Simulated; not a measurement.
System: a slab cut from ThP (slab content Th₄P₄), space group Fm-3m (No. 225) (cell built by us, not taken from a database).

The given structure:
```yaml
crystal:
  lattice:
    - [0.00000, 2.93410, 2.93410]
    - [2.93410, 0.00000, 2.93410]
    - [2.93410, 2.93410, 0.00000]
  atoms:
    - { symbol: Th, position: [0.50000, 0.50000, 0.50000] }
    - { symbol: P, position: [0.00000, 0.00000, 0.00000] }
```

Calculation: spacing and rumpling of the atomic planes of a slab cut from the relaxed bulk cell along the Miller plane (conventional indices), bottom to top, after all atoms relax, plane waves with PAW datasets, Γ-centred k mesh. Level: r2SCAN, no spin polarisation.

- space group in which the indices count: 225
- Miller index h: 1
- Miller index k: 0
- Miller index l: 0
- top plane: ThP
- bottom plane: ThP
- planes: 4
- surface cell: (1, 1)
- slab thickness as cut: 8.8 Å
- vacuum: 15 Å
- surface area: 17.22 Å²
- surface a: 4.149 Å
- surface b: 4.149 Å
- surface angle: 90 °
- slab atoms: 8
- wave cutoff: 500 eV
- k mesh: 8×8×1
- occupations: Gaussian
- smearing width: 0.1 eV
- boundary: dipole corrected

Describe the result: the spacing change of each pair of planes. The cases: 1–2; 2–3; 3–4.

1–2 gives −0.026 Å, 3–4 −0.026 Å and 2–3 −0.023 Å.

```json
{"pair of planes": "1–2", "spacing change (Å)": "-0.026", "spacing to next (Å)": "2.909"}
{"pair of planes": "2–3", "spacing change (Å)": "-0.023", "spacing to next (Å)": "2.911"}
{"pair of planes": "3–4", "spacing change (Å)": "-0.026", "spacing to next (Å)": "2.909"}
```

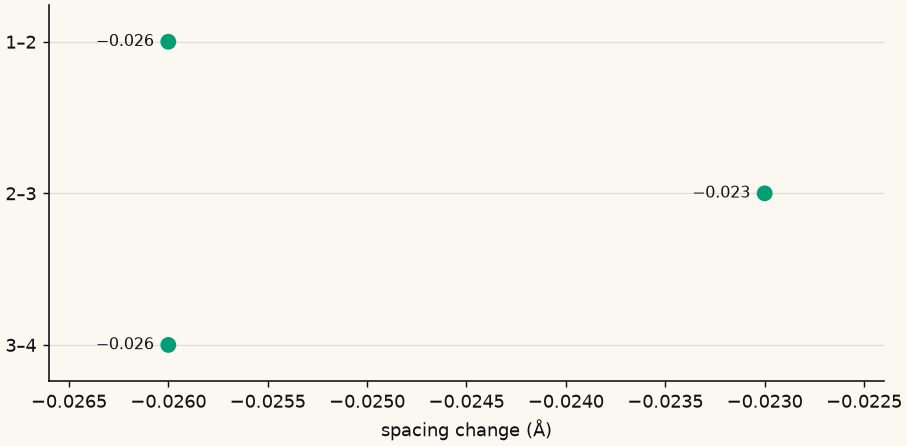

Keep in mind: k mesh lowers the symmetry in the bulk run; no spin-orbit coupling, which matters for these elements; xc potential rough in thin density.

Wall-clock times: r2SCAN single point (3 runs, 2 to 8 atoms), 3.7 to 41 s each; r2SCAN relaxation (8 atoms), 2.5 min. They ran on 2 threads of Arm Neoverse V2. Launch command: `dft run input.yaml --threads 2 --pin off --max-ram 5632MiB --backend cpu --events-out ev --progress --plain --runs-dir out`. The times give a sense of scale, and aren't a controlled comparison. The hosts were shared, so the times are rough. The program was a development build.
